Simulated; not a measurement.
In₃GaP₄: band-structure calculation

- system: In₃GaP₄ (8 atoms in the cell)
- method: DFT PBE, scalar-relativistic, plane waves, PAW, no spin polarisation

The structure was made by a generator, so it may or may not be a known phase. Figures and captions count atoms from 1; the log counts them from 0 in places.

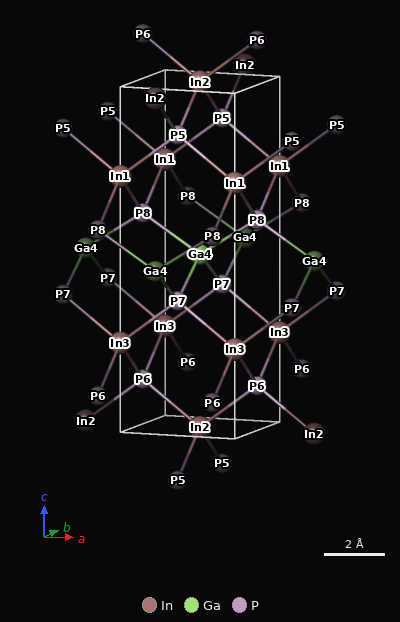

The input geometry (ball-and-stick view of the cell of the calculation, seen slightly off an axis; neighbours outside the cell are drawn fainter; atoms are numbered from 1 in the order of the input). An atom can appear more than once, as a periodic image. Near neighbours in the periodic cell (some may lie outside the picture): In has 4 P at 2.56 to 2.57 Å; Ga has 4 P at 2.44 Å; P has 4 In at 2.56 Å; P has 2 Ga at 2.44 Å and 2 In at 2.57 Å.

Key numbers

| quantity | value |
| --- | --- |
| outcome | converged |
| space group (tolerance 0.01 Å) | P-4m2 (115) |
| electrons treated | 72 |
| free energy | −23601.4335 eV |
| Fermi energy | 6.801 eV |
| gap on the k-point mesh | 0.57 eV |
| gap on the band path | 0.57 eV |
| pressure | 0.00 GPa |
| largest force (length of the vector) | 0.001 eV/Å |
| hardware | 4 threads of Arm Neoverse V2, 24 GiB of memory available, shared host |
| wall time | 1.8 min (CPU time 7 min) |
| peak memory | 1.3 GiB |

The input
```yaml
crystal:
  lattice:
    - [4.1268332, 0.0, 0.0]
    - [0.0, 4.1268332, 0.0]
    - [0.0, 0.0, 11.7397807]
  atoms:
    - { symbol: In, position: [0.0, 0.0, 0.740859] }
    - { symbol: In, position: [0.5, 0.5, 0.0] }
    - { symbol: In, position: [0.0, 0.0, 0.259141] }
    - { symbol: Ga, position: [0.5, 0.5, 0.5] }
    - { symbol: P, position: [0.5, 0.0, 0.870402] }
    - { symbol: P, position: [0.0, 0.5, 0.129598] }
    - { symbol: P, position: [0.5, 0.0, 0.38955] }
    - { symbol: P, position: [0.0, 0.5, 0.61045] }
basis:
  ecutwfc: 420
kpoints:
  mp_grid: { grid: [10, 10, 4] }
  band_path:
    path:
      - [[0.0, 0.0, 0.0], [0.0, 0.5, 0.0], [0.5, 0.5, 0.0], [0.0, 0.0, 0.0], [0.0, 0.0, 0.5], [0.0, 0.5, 0.5], [0.5, 0.5, 0.5], [0.0, 0.0, 0.5]]
      - [[0.0, 0.5, 0.0], [0.0, 0.5, 0.5]]
      - [[0.5, 0.5, 0.0], [0.5, 0.5, 0.5]]
    npoints: 14
hamiltonian:
  xc: pbe
scf:
  occupations: { method: gaussian, width: 0.02 }
  n_extra_bands: 20
output:
  forces: true
  stress: true
  eigenvalues: true
  populations: true
  dos: { projected: true, de: 0.02, nscf_kmesh: { grid: [15, 15, 6] } }
  bader: true
  write_density: true
  write_potential: true
  elf: true
  volumetric_format: npy
```

Launch command:
```bash
dft run input.yaml --threads 4 --pin off --max-ram 8192MiB --backend cpu --events-out ev --progress --plain --runs-dir out
```

What the program printed
```
scf.n_extra_bands = 20 over 36 filled bands (N_el = 72.0): the run solves 56 bands
Engine: dft, aarch64-unknown-linux-gnu
Pseudopotentials: kind: paw
Pseudopotential: In, paw, valence charge 13, recommended cutoff 420 eV (normal), In.paw
Pseudopotential: Ga, paw, valence charge 13, recommended cutoff 420 eV (normal), Ga.paw
Pseudopotential: P, paw, valence charge 5, recommended cutoff 420 eV (normal), P.paw
Functional definition: PBE
  parameter kappa = 0.804
  parameter beta = 0.06672455060314922
  exchange = pbe_x(kappa = kappa, mu = beta*pi^2/3)
  correlation = pbe_c(beta = beta)
Crystal: 8 atoms, lattice volume = 199.937 Å³
Basis set: ecut = 420 eV, 3887 PW (Γ), exchange–correlation on 60×60×160 points (8 copies of the dense FFT grid, shifted against one another)
Bands: 56, of which v1, the nominal top of the filled ones, is band 36 counted from 1 (35 counted from 0)
Symmetry: 8 space group operations
Space group: P-4m2 (ITA 115), of the structure as read, at distance tolerance 5.8e-5 Å
k-points: 63 of 400 (time reversal used)
Non-local potential: In, projectors of the file, l = 0: 2, l = 1: 2, l = 2: 2, l = 3: 2
Non-local potential: Ga, projectors of the file, l = 0: 2, l = 1: 2, l = 2: 3, l = 3: 1
Non-local potential: P, projectors of the file, l = 0: 2, l = 1: 2, l = 2: 2
PAW form: soft (Blöchl's): semilocal exchange-correlation on the pseudo side does not see the compensation charge
PAW one-centre angular grid: In, 590 points (default); XC on 64 Gauss nodes
PAW one-centre angular grid: Ga, 590 points (default); XC on 64 Gauss nodes
PAW one-centre angular grid: P, 110 points (default); XC on 64 Gauss nodes
Initial density: superposition of atomic densities (neutral atoms: chi_scale 0, normalization atom), corrected by the library's trained network
Initial wavefunctions: pseudopotential atomic-orbital guess
Functional: x = pbe(κ = 0.804, μ = 0.2195149727645171), c = pbe(β = 0.06672455060314922)
SCF iter   1: F=—  HF=-23601.444227 eV  |F-HF|=—  |Δ(HF+E_count)|=         —  Δρ=1.73e-3  dr2=1.59e-2  ethr=1.77e-3  ⟨swp⟩=8.5  Hψ=18184  notcnv=0  defer=212
preconditioner: auto → Resta (q_TF=auto, 2.301 Å⁻¹)  ε∞=3.1  [insulator: Δε(μ)=0.556 eV  Ē_g=15.500 eV  σ=0.020 eV  W_gap=1.00  n_scr=48 (ndim 8)  ℏωp=22.3 eV  f_vac=0.024  D(μ)=0.00/eV (n_scr^D=0)  ε∞_Penn≈3.1]
SCF iter   2: F=—  HF=-23601.433460 eV  |F-HF|=—  |Δ(HF+E_count)|=   1.08e-2  Δρ=1.01e-3  dr2=2.73e-3  ethr=2.20e-5  ⟨swp⟩=2.7  Hψ=6978  notcnv=0  defer=890
SCF iter   3: F=—  HF=-23601.433226 eV  |F-HF|=—  |Δ(HF+E_count)|=   2.34e-4  Δρ=4.09e-4  dr2=6.11e-4  ethr=3.79e-6  ⟨swp⟩=2.0  Hψ=4873  notcnv=0  defer=890
SCF iter   4: F=—  HF=-23601.433438 eV  |F-HF|=—  |Δ(HF+E_count)|=   2.13e-4  Δρ=1.80e-4  dr2=8.98e-5  ethr=8.48e-7  ⟨swp⟩=2.0  Hψ=4922  notcnv=0  defer=890
SCF iter   5: F=—  HF=-23601.433478 eV  |F-HF|=—  |Δ(HF+E_count)|=   3.93e-5  Δρ=7.45e-5  dr2=1.71e-5  ethr=1.25e-7  ⟨swp⟩=2.0  Hψ=4905  notcnv=0  defer=890
SCF iter   6: F=—  HF=-23601.433501 eV  |F-HF|=—  |Δ(HF+E_count)|=   2.37e-5  Δρ=1.64e-5  dr2=5.74e-7  ethr=2.38e-8  ⟨swp⟩=2.0  Hψ=4906  notcnv=0  defer=890
SCF iter   7: F=—  HF=-23601.433502 eV  |F-HF|=—  |Δ(HF+E_count)|=   8.79e-7  Δρ=9.38e-6  dr2=3.96e-7  ethr=1.39e-10  ⟨swp⟩=18.7  Hψ=32482  notcnv=0
SCF iter   8: F=-23601.433502 eV  HF=-23601.433502 eV  |F-HF|=1.29e-8  |Δ(HF+E_count)|=   1.93e-9  Δρ=1.83e-6  dr2=8.56e-9  ethr=1.39e-10  ⟨swp⟩=8.1  Hψ=20972  notcnv=0
SCF 1 converged in 8 iterations: F = -23601.433502 eV  dr2 = 8.56e-9
  greatest PAW one-centre occupation: 0.994 electrons in one spin orbital (limit 2), on the Ga atom at site 3 (counted from 0), in its partial waves of l = 2
```

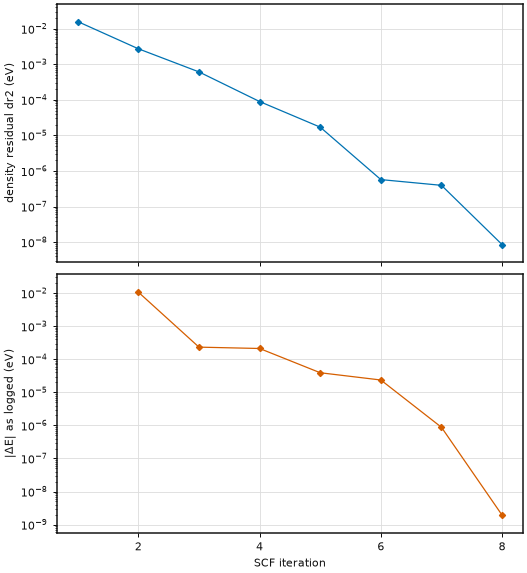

Convergence of the self-consistent field: density residual dr2 and size of the energy change against the SCF iteration. The residual falls at every step.

```
NSCF: frozen V_eff on 129 k-points
NSCF: frozen V_eff on 144 k-points
SCF converged after 8 iterations
Free energy (F): -23601.433502 eV
Harris-Foulkes:  -23601.433502 eV  (|F-HF|=1.29e-8)
Internal energy: -23601.433502 eV  (E = F + TS)
E sigma→0 (E₀):  -23601.433502 eV
Fermi energy:    6.801344 eV
--- Per-component energies (eV) ---
  E_band       = -246.126120
  E_kinetic    = 1121.817747
  E_local      = -6550.978889  (includes V_loc(G=0)·N_el)
  E_nonlocal   = 1662.971059
  E_hartree    = 2736.211386
  E_xc         = -958.086249
  E_vxc        = -595.312877  (∫ρ·V_xc dr)
  E_paw        = -16734.446785  (= ΣΔE_a)
  E_vpaw       = -1357.046757  (= ΣTr[D̂ρ^β])
  E_aug_tail   = -0.000027  (compensation charges beyond the density's cutoff)
  E_ewald      = -4878.921745
  E_smearing   = -0.000000  (= −TS)
  E_closure    = -0.000000  (closes the sum)
  Σ components = -23601.433502   (vs F -23601.433502, Δ=0.00e0)
--- Forces (eV/Å), atoms counted from 1 ---
  atom   1  In     0.00000000     0.00000000     0.00142121
  atom   2  In     0.00000000     0.00000000     0.00000000
  atom   3  In     0.00000000     0.00000000    -0.00142121
  atom   4  Ga     0.00000000     0.00000000     0.00000000
  atom   5  P     -0.00000000     0.00000000    -0.00104570
  atom   6  P     -0.00000000     0.00000000     0.00104570
  atom   7  P     -0.00000000     0.00000000    -0.00136730
  atom   8  P     -0.00000000     0.00000000     0.00136730
  max |Σ_I F_I| component: 6.94e-18 eV/Å
--- Stress (GPa, compression-positive) ---
       -0.010161       0.000000      -0.000000
        0.000000      -0.010161       0.000000
       -0.000000       0.000000       0.007884
  P = ⅓ Tr σ = -0.0041 GPa (-0.041 kbar)
--- Band table (eV; the first three rows and the last of 63) ---
  k-point 0: bands = ["-8.0934", "-8.0414", "-8.0414", "-8.0126", "-7.9616", "-7.7617", "-7.7091", "-7.6501", "-7.5992", "-7.5992", "-7.5633", "-7.5633", "-7.5343", "-7.5343", "-7.5111", "-7.4902", "-7.4836", "-7.4804", "-7.4648", "-7.4590", "-5.0012", "-4.1528", "-3.9896", "-2.6422", "0.6735", "3.0540", "3.0679", "4.1201", "4.1201", "5.0239", "5.0239", "5.2832", "5.2832", "6.4124", "6.5181", "6.5181", "7.0841", "8.2587", "8.3669", "8.9760", "9.1551", "9.6138", "9.7941", "10.5435", "10.5435", "10.5699", "12.7232", "12.7232", "12.9505", "12.9505", "13.1856", "13.6200", "14.8690", "15.5760", "15.7235", "15.9527"]
  k-point 1: bands = ["-8.0934", "-8.0414", "-8.0414", "-8.0126", "-7.9616", "-7.7637", "-7.7044", "-7.6530", "-7.5996", "-7.5996", "-7.5623", "-7.5623", "-7.5348", "-7.5348", "-7.5110", "-7.4910", "-7.4829", "-7.4804", "-7.4647", "-7.4590", "-4.9566", "-4.4251", "-3.6391", "-2.8045", "0.8981", "2.2193", "3.9469", "4.1536", "4.1536", "4.8028", "4.8028", "5.5850", "5.5850", "5.7566", "6.3786", "6.3786", "7.6862", "8.2213", "8.4424", "8.8898", "9.2492", "9.5485", "9.6453", "10.3937", "10.7423", "10.7423", "12.0004", "12.0004", "13.4486", "13.7353", "13.7353", "13.9173", "14.9965", "15.2872", "15.5136", "15.5136"]
  k-point 2: bands = ["-8.0933", "-8.0414", "-8.0414", "-8.0126", "-7.9616", "-7.7654", "-7.6995", "-7.6564", "-7.6000", "-7.6000", "-7.5614", "-7.5614", "-7.5354", "-7.5354", "-7.5108", "-7.4916", "-7.4823", "-7.4804", "-7.4646", "-7.4590", "-4.8868", "-4.5947", "-3.2317", "-3.1492", "1.4419", "1.4919", "4.1970", "4.1970", "4.6645", "4.6645", "4.8485", "4.8587", "5.9259", "5.9259", "6.1080", "6.1080", "8.1136", "8.2146", "8.7324", "8.7516", "8.9697", "9.3954", "9.8844", "10.0724", "11.1864", "11.1864", "11.3629", "11.3629", "14.1537", "14.1810", "14.3228", "14.5613", "14.5613", "14.7472", "14.7472", "15.3221"]
  k-point 62: bands = ["-8.0890", "-8.0890", "-8.0077", "-7.9962", "-7.9788", "-7.7736", "-7.7736", "-7.6387", "-7.6387", "-7.5475", "-7.5475", "-7.5311", "-7.5301", "-7.5206", "-7.5140", "-7.5112", "-7.5068", "-7.4553", "-7.4551", "-7.4469", "-2.7184", "-2.7184", "-2.4872", "-2.4872", "-0.0133", "0.9826", "1.0304", "1.0670", "3.7873", "3.8020", "3.8635", "3.8635", "3.9226", "3.9676", "3.9676", "4.0299", "9.1626", "9.1626", "9.2706", "9.2706", "9.3473", "9.4240", "9.5682", "9.6320", "13.9578", "13.9578", "14.0498", "14.1137", "14.2498", "14.2498", "14.2535", "14.3738", "15.9207", "16.6306", "16.6371", "16.7970"]
--- Löwdin populations: 8 sites ---
  site symbol       q [e]
     0     In     12.7021
     1     In     12.6968
     2     In     12.7021
     3     Ga     12.9219
     4      P      5.2596
     5      P      5.2596
     6      P      5.1410
     7      P      5.1410
  spilling = 0.002443 (of n_electrons = 72.000000)
--- Bader charges: 8 sites ---
  site symbol  charge [e]  shift [e]
     0     In      0.8760     0.0030
     1     In      0.8843     0.0030
     2     In      0.8761     0.0030
     3     Ga      0.8403     0.0003
     4      P     -0.8852     0.0030
     5      P     -0.8852     0.0030
     6      P     -0.8532     0.0013
     7      P     -0.8532     0.0013
  estimated error of the sums over rays = 4.9e-4 e
```

File bader_charges.tsv
```
# site	symbol	x_ang	y_ang	z_ang	partial_charge_e	electrons	volume_ang3	relative_density_drop	shared_charge_e	partial_wave_shift_e
# quadrature_error_electrons = 4.9e-4
0	In	0.0000	0.0000	8.6975	0.87605	48.12395	22.37	-	0.87605	0.00296
1	In	2.0634	2.0634	0.0000	0.88430	48.11570	22.35	-	0.88430	0.00299
2	In	0.0000	0.0000	3.0423	0.87606	48.12394	22.37	-	0.87606	0.00296
3	Ga	2.0634	2.0634	5.8699	0.84026	30.15974	16.82	-	0.84026	0.00028
4	P	2.0634	0.0000	10.2183	-0.88516	15.88516	29.47	-	-0.88516	0.00299
5	P	0.0000	2.0634	1.5215	-0.88518	15.88518	29.47	-	-0.88518	0.00299
6	P	2.0634	0.0000	4.5732	-0.85316	15.85316	28.55	-	-0.85316	0.00133
7	P	0.0000	2.0634	7.1665	-0.85316	15.85316	28.55	-	-0.85316	0.00133
```

File populations.tsv
```
# site	symbol	l	j	q
# orbitals = lowdin
# n_electrons = 72.000000
# spilling = 0.002443
0	In	0_5S	-	1.050253
0	In	1_5P	-	1.671273
0	In	2_4D	-	9.980581
1	In	0_5S	-	1.046417
1	In	1_5P	-	1.669621
1	In	2_4D	-	9.980713
2	In	0_5S	-	1.050253
2	In	1_5P	-	1.671273
2	In	2_4D	-	9.980581
3	Ga	0_4S	-	1.124264
3	Ga	1_4P	-	1.809285
3	Ga	2_3D	-	9.988356
4	P	0_3S	-	1.423824
4	P	1_3P	-	3.835805
5	P	0_3S	-	1.423824
5	P	1_3P	-	3.835805
6	P	0_3S	-	1.408436
6	P	1_3P	-	3.732568
7	P	0_3S	-	1.408436
7	P	1_3P	-	3.732568
```

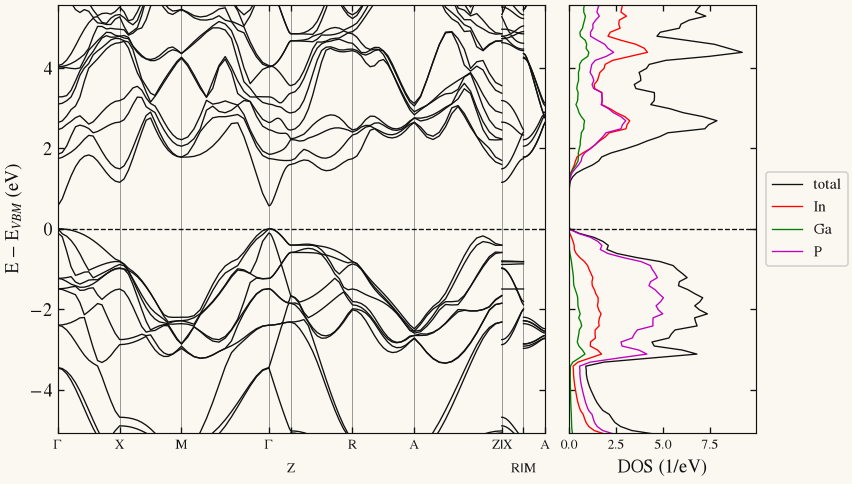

Band structure along Γ–X–M–Γ–Z–R–A–Z|X–R|M–A and density of states (projected on Löwdin-orthogonalised atomic shells), with energies from the valence-band top. There is a gap of 0.57 eV on this path, direct, at Γ.

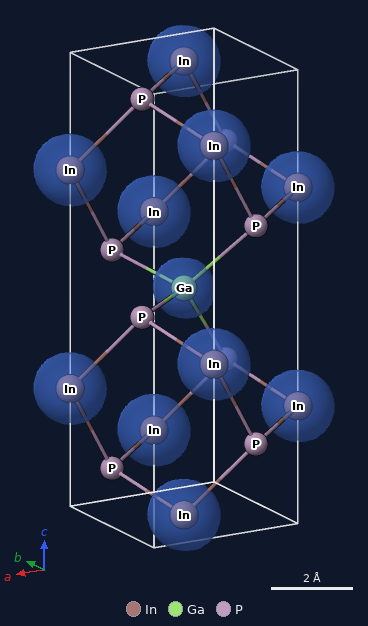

Isosurface of the valence charge density (pseudo) at 0.8 e/Å³ (blue), seen at an oblique angle. Sticks mark near contacts. The outline is the cell set on symmetry axes. At this value the density breaks into separate islands; it holds about 50 % of the electrons treated as valence (semicore included). It is pinched off along the Ga–P (2.44 Å) and In–P (2.56 Å) contacts. On the grid the lowest density along these lines, outside the cores, is 0.46 e/Å³ (Ga–P, 2.44 Å) and 0.43 e/Å³ (In–P, 2.56 Å). The fields are those of the smooth PAW valence density.

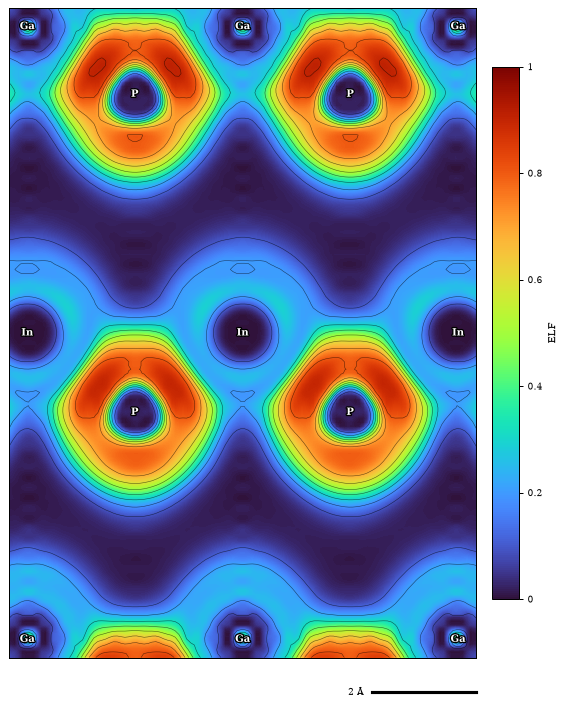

Electron localisation function on the (100) plane of the conventional cell. Atoms in the plane: In, Ga and P. Ga–P (2.44 Å): the ELF is about 0.75 at the midpoint. In–P (2.56 Å): the ELF is about 0.55 at the midpoint.
